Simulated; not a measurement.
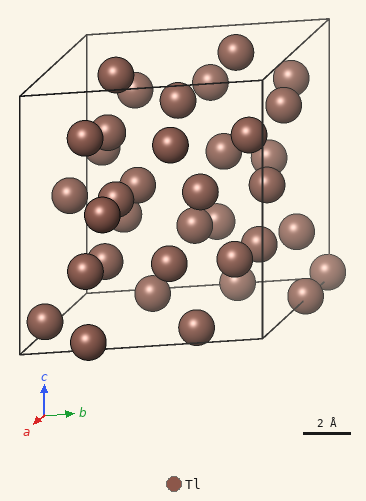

Starting frame of a dynamics run of a 36-atom cell of Tl. It starts from the last geometry of an earlier run, with fresh velocities. A spheres-only model of the simulation cell, seen slightly off an axis.

These are results of DFT PBE, scalar-relativistic, plane waves, PAW, not measurements.

Input
```yaml
accuracy: low
crystal:
  lattice:
    - [10.715068, 0.0, 0.0]
    - [-5.357534, 9.279521, 0.0]
    - [0.0, 0.0, 11.422262]
  atoms:
    - { symbol: Tl, position: [0.00222783, -0.00805256, 0.01759234] }
    - { symbol: Tl, position: [0.10958925, 0.18116006, 0.31711418] }
    - { symbol: Tl, position: [0.04642933, 0.07404749, 0.56795949] }
    - { symbol: Tl, position: [0.06498223, 0.21445492, 0.78491312] }
    - { symbol: Tl, position: [-0.00639958, 0.27782016, 0.02533157] }
    - { symbol: Tl, position: [0.05478504, 0.54995073, 0.25334684] }
    - { symbol: Tl, position: [-0.0295585, 0.32907905, 0.50996608] }
    - { symbol: Tl, position: [0.12249093, 0.54139378, 0.8081018] }
    - { symbol: Tl, position: [0.01488916, 0.62361666, 0.0025231] }
    - { symbol: Tl, position: [0.13887793, 0.9013463, 0.21212307] }
    - { symbol: Tl, position: [0.01870846, 0.75457839, 0.47861469] }
    - { symbol: Tl, position: [0.10294653, 0.86888771, 0.79937943] }
    - { symbol: Tl, position: [0.31131813, -0.01442493, -0.00121077] }
    - { symbol: Tl, position: [0.48278268, 0.20595477, 0.22161864] }
    - { symbol: Tl, position: [0.32416976, 0.01695966, 0.45055842] }
    - { symbol: Tl, position: [0.42325289, 0.2012358, 0.70646835] }
    - { symbol: Tl, position: [0.32129956, 0.35784699, 0.0501467] }
    - { symbol: Tl, position: [0.40367216, 0.55421258, 0.32086609] }
    - { symbol: Tl, position: [0.37021387, 0.30961769, 0.48408687] }
    - { symbol: Tl, position: [0.49836028, 0.51117031, 0.82988605] }
    - { symbol: Tl, position: [0.37382941, 0.71543652, -0.02676849] }
    - { symbol: Tl, position: [0.42877381, 0.82662226, 0.23705971] }
    - { symbol: Tl, position: [0.26646634, 0.63640468, 0.56985011] }
    - { symbol: Tl, position: [0.41364745, 0.92336928, 0.76562126] }
    - { symbol: Tl, position: [0.7020071, 0.01886452, 0.05212104] }
    - { symbol: Tl, position: [0.85248289, 0.22696704, 0.26950782] }
    - { symbol: Tl, position: [0.54531846, -0.10899595, 0.49040332] }
    - { symbol: Tl, position: [0.74714287, 0.19641514, 0.76176529] }
    - { symbol: Tl, position: [0.58317769, 0.27852346, -0.03746158] }
    - { symbol: Tl, position: [0.76670674, 0.54891518, 0.25951738] }
    - { symbol: Tl, position: [0.68091732, 0.30530559, 0.50205088] }
    - { symbol: Tl, position: [0.82605532, 0.570033, 0.73090737] }
    - { symbol: Tl, position: [0.76577632, 0.66115567, 0.00497148] }
    - { symbol: Tl, position: [0.76109457, 0.81733159, 0.25871487] }
    - { symbol: Tl, position: [0.69602174, 0.6576575, 0.51356262] }
    - { symbol: Tl, position: [0.7980413, 0.88618028, 0.74381859] }
basis:
  ecutwfc: 420.0
kpoints:
  mp_grid: { grid: [1, 1, 1] }
hamiltonian:
  xc: pbe
scf:
  occupations: { method: fermi_dirac, width: 0.1 }
  lower_state_search: "off"
md:
  timestep: 3
  n_steps: 400
  ensemble: nvt_langevin
  temperature: 720.0
  initial_velocities: maxwell_boltzmann
  seed: 116498
  friction: 0.02
  temperature_schedule:
    - { n_steps: 300, end_temperature: 300.0 }
    - { n_steps: 100, end_temperature: 300.0 }
```

Command:
```bash
dft run input.yaml --threads 4 --pin off --max-ram 10240MiB --backend cpu --events-out ev --progress --plain --runs-dir out
```

**Predict how the run goes.**

Under the programmed temperature the kinetic temperature goes from 717 K (first eighth) to 331 K (last eighth), with a peak of 876 K. The potential energy in the second half lies on average 116 meV per atom below the first frame. In the second half of the run the atoms are, in the root-mean-square, this far from where they began (common drift taken out): Tl 0.65 Å. Against the typical shortest distance between atoms in the first frame, about 3.0 Å these are large excursions, but over 1.20 ps one can't yet tell strong vibration from the start of diffusion.

Along the run (each row but the first and the last is the mean over the interval that it begins):

| time (fs) | potential energy (meV/atom) | T (K) |
| --- | --- | --- |
| 0.0 | 0.0 | 700 |
| 150.0 | -22.9 | 610 |
| 300.0 | -33.8 | 629 |
| 450.0 | -66.4 | 591 |
| 600.0 | -92.1 | 441 |
| 750.0 | -111.7 | 404 |
| 900.0 | -123.9 | 338 |
| 1050.0 | -134.4 | 330 |
| 1200.0 | -135.0 | 319 |

The paths of the atoms:

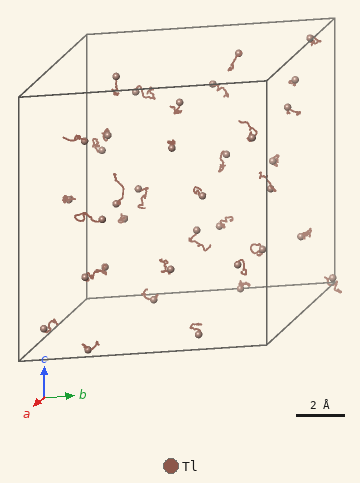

Limits of the set-up: the k-point mesh may be coarse for a cell with partly filled bands; the program's low-accuracy preset was used.

The PBE dynamics run behind this (36 atoms in its input) took 41 min on 4 threads of Arm Neoverse V1. The host was shared, and the program was a development build.
